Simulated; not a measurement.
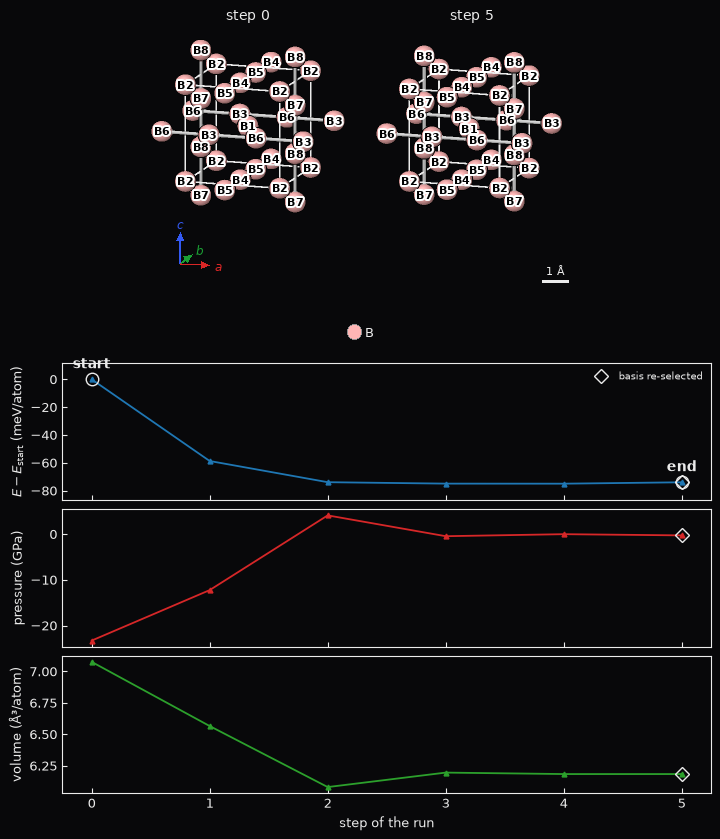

First and last geometry of a relaxation of crystalline B (built on the beta-tungsten (A15)_223 type) (coarse preliminary run), with the history of the run. Style: ball-and-stick. Shown: the cell of the calculation, slightly off an axis.

Case: beta-tungsten (A15) type (Pm-3n, No. 223).

Theory: DFT PBE, scalar-relativistic, plane waves, PAW.

The input:
```yaml
crystal:
  lattice:
    - [3.8397621299, 0.0, 0.0]
    - [0.0, 3.8397621299, 0.0]
    - [0.0, 0.0, 3.8397621299]
  atoms:
    - { symbol: B, position: [0.5, 0.5, 0.5] }
    - { symbol: B, position: [0.0, 0.0, 0.0] }
    - { symbol: B, position: [0.25, 0.0, 0.5] }
    - { symbol: B, position: [0.5, 0.25, 0.0] }
    - { symbol: B, position: [0.5, 0.75, 0.0] }
    - { symbol: B, position: [0.75, 0.0, 0.5] }
    - { symbol: B, position: [0.0, 0.5, 0.75] }
    - { symbol: B, position: [0.0, 0.5, 0.25] }
basis:
  ecutwfc: 420
kpoints:
  mp_grid: { grid: [4, 4, 4] }
hamiltonian:
  xc: pbe
scf:
  occupations: { method: gaussian, width: 0.1 }
  lower_state_search: "off"
output:
  forces: true
  stress: true
  eigenvalues: true
relax:
  adjacent_minimum: "off"
  f_tol: 0.04
  max_steps: 70
  cell: { stress_tol: 0.4 }
```

Did the run converge, and what did it change?

Answer. It converged. The energy falls by 74.0 meV per atom in 4 accepted moves (5 points after the start). All forces vanish by symmetry, so only the cell relaxes. Pressure: −23.28 GPa at the start and −0.27 GPa at the end. The SCF was repeated once at an unchanged geometry on a basis and grid sized afresh for the cell, which shifted the energy by 1.0 meV per atom at most. The atoms keep their places relative to the cell (all moves are under 0.005 Å). Cell: a = b = c 3.840 → 3.671 Å (−4.4 %). Volume −12.6 %. Among the contacts that change: B3–B6 1.920 → 1.836 Å. The space group stays Pm-3n (No. 223). The run took roughly 4 core-seconds on a shared host.

Limits of the set-up: the k-point mesh may be coarse for a cell with partly filled bands.
